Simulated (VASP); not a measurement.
## A series of single points on TiAs

System: TiAs (2 atoms in the cell).
Method: Kohn-Sham DFT of a periodic cell, PBE, VASP PAW PBE potentials, recommended, no spin polarisation (VASP 6.6.1).

The 7 runs differ only in the geometry, by an even scaling of the cell at fixed fractional positions. The structure was built on a prototype by a generator; it need not be a known phase.

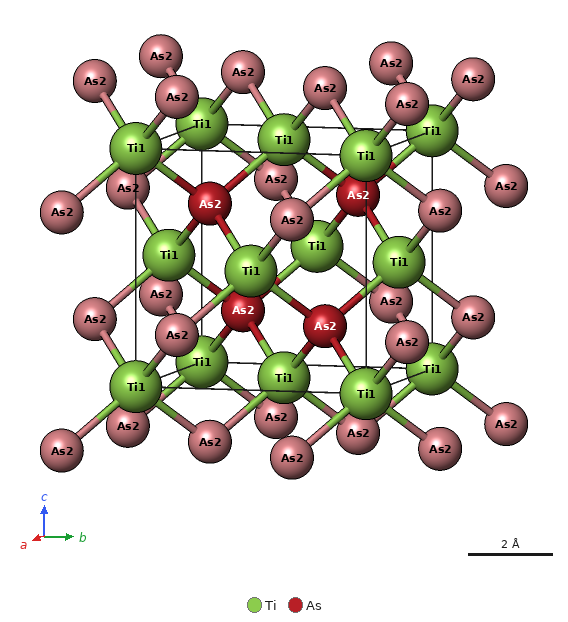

Figure 1. The structure of run 4 (ball-and-stick view of the cell 4 times as large as that of the calculation, set on its symmetry axes, seen slightly off an axis; neighbours outside the cell are drawn fainter; atoms are numbered from 1 in the order of the input).

## INCAR of run 4
```
PREC = Accurate ; ENCUT = 520
EDIFF = 1E-7 ; ISMEAR = -1
SIGMA = 0.05 ; LREAL = F
LASPH = T ; NELM = 80
ALGO = Normal ; ISIF = 2
LWAVE = F ; LCHARG = T
GGA = PE ; LELF = T
LVHAR = T ; NBANDS = 16
```

## KPOINTS of run 4
```
regular mesh
0
Gamma
  8 8 8
```

## POSCAR of run 4
```
TiAs
1.0
    0.0000000000      2.8815700000      2.8815700000
    2.8815700000      0.0000000000      2.8815700000
    2.8815700000      2.8815700000      0.0000000000
Ti As
1 1
Direct
    0.0000000000      0.0000000000      0.0000000000
    0.7500000000      0.7500000000      0.7500000000
```

Command:
```bash
cat potpaw_PBE.64/Ti_sv/POTCAR potpaw_PBE.64/As/POTCAR > POTCAR
mpirun -np 1 vasp_std > vasp.out
```

Lattice vectors (Å) and fractional positions of run 4:
```
   0.000000    2.881570    2.881570
   2.881570    0.000000    2.881570
   2.881570    2.881570    0.000000
Ti  0.000000  0.000000  0.000000
As  0.750000  0.750000  0.750000
```

Run 5 has the same physical settings and fractional positions; its lattice vectors (Å) are:
```
   0.000000    2.900654    2.900654
   2.900654    0.000000    2.900654
   2.900654    2.900654    0.000000
```

## Results, with one run withheld

| run | volume per atom (Å³) | free energy per atom, from the lowest run given (meV) | pressure (GPa) |
| --- | --- | --- | --- |
| 1 | 22.491 | 24.24 | 5.43 |
| 2 | 22.970 | 10.88 | 3.51 |
| 3 | 23.448 | 2.98 | 1.78 |
| 4 | 23.927 | 0.00 | 0.22 |
| 5 | 24.405 | ? | ? |
| 6 | 24.884 | 6.99 | −2.48 |
| 7 | 25.363 | 16.14 | −3.64 |

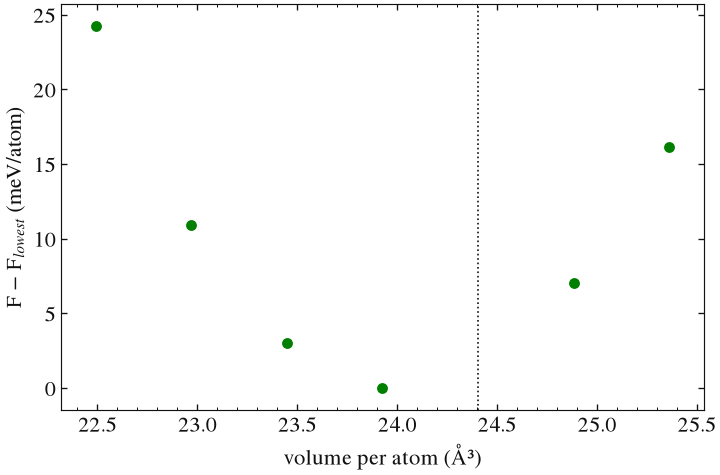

Figure 2. Free energy per atom of the runs given; the dotted line marks run 5.

Fit the runs given and predict run 5.

A cubic polynomial in V^(−2/3) (the Birch–Murnaghan form), fitted to the 6 runs given, misses them by at most 0.01 meV per atom. With x = V^(−2/3) − 0.12082 Å⁻², it reads F = 0.29539 + 1085.3 x + 8.5847e+05 x² + 1.8945e+05 x³ (meV per atom). At run 5 it gives 1.48 meV per atom, and the run itself gives 1.48. The slope of the fit gives a pressure −dF/dV of −1.19 GPa there, and the run prints −1.20 GPa. The fit has its minimum at 24.000 Å³ per atom, where V d²F/dV² gives 73.6 GPa: the bulk modulus at this level, since symmetry fixes the shape and the positions.

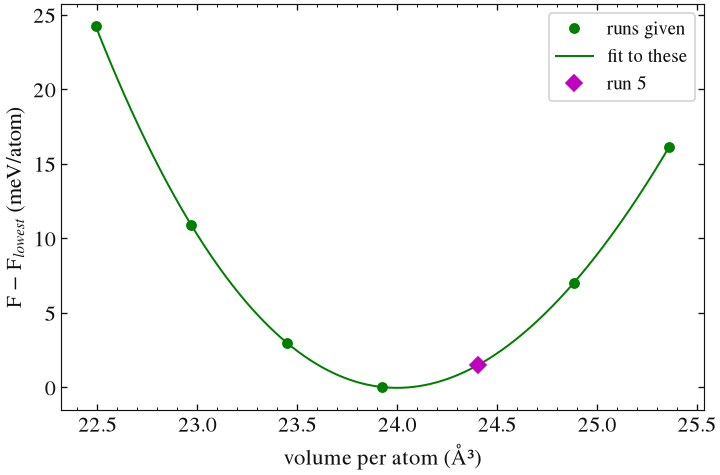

Figure 3. The fit and the withheld run.

## OSZICAR and lines of OUTCAR (run 5)
```
N       E                     dE             d eps       ncg     rms          rms(c)
DAV:   1     0.127772215627E+03    0.12777E+03   -0.77419E+03   928   0.101E+03
DAV:   2    -0.662659280338E+01   -0.13440E+03   -0.12836E+03   976   0.288E+02
DAV:   3    -0.154942380866E+02   -0.88676E+01   -0.87582E+01  1528   0.734E+01
DAV:   4    -0.156811262971E+02   -0.18689E+00   -0.18675E+00  1072   0.994E+00
DAV:   5    -0.156861528766E+02   -0.50266E-02   -0.50264E-02  1432   0.141E+00    0.100E+01
DAV:   6    -0.133664942935E+02    0.23197E+01   -0.11158E+01  1184   0.342E+01    0.528E+00
DAV:   7    -0.130926850460E+02    0.27381E+00   -0.18576E+00   960   0.156E+01    0.222E+00
DAV:   8    -0.131318531572E+02   -0.39168E-01   -0.32461E-01  1280   0.616E+00    0.166E+00
DAV:   9    -0.130780884436E+02    0.53765E-01   -0.14901E-01  1032   0.454E+00    0.184E-01
DAV:  10    -0.130784553476E+02   -0.36690E-03   -0.68633E-03  1120   0.798E-01    0.104E-01
DAV:  11    -0.130787309970E+02   -0.27565E-03   -0.76915E-04  1280   0.281E-01    0.118E-01
DAV:  12    -0.130784771378E+02    0.25386E-03   -0.62661E-04  1040   0.289E-01    0.660E-03
DAV:  13    -0.130784790882E+02   -0.19504E-05   -0.21195E-05  1184   0.407E-02    0.396E-03
DAV:  14    -0.130784795628E+02   -0.47462E-06   -0.50135E-07  1240   0.586E-03    0.181E-03
DAV:  15    -0.130784795308E+02    0.32002E-07   -0.13545E-07  1016   0.306E-03
   1 F= -.13078480E+02 E0= -.13068712E+02  d E =-.195356E-01
[... from OUTCAR:]
  free energy    TOTEN  =       -13.07847953 eV
  energy without entropy =      -13.05894389  energy(sigma->0) =      -13.06871171
 E-fermi :   4.4636     XC(G=0):  -9.4203     alpha+bet :-10.2742
  free  energy   TOTEN  =       -13.0784795308 eV
  energy  without entropy=      -13.0589438915  energy(sigma->0) =      -13.06871171
```

Wall-clock times with 2 atoms in the input: PBE single point, 34 s; PBE equation of state (6 runs), 30 to 47 s each. They ran on one MPI rank of AMD EPYC 7R43 (Zen 3). The times give a sense of scale, and aren't a controlled comparison. The hosts were shared with other jobs, which can slow a run.
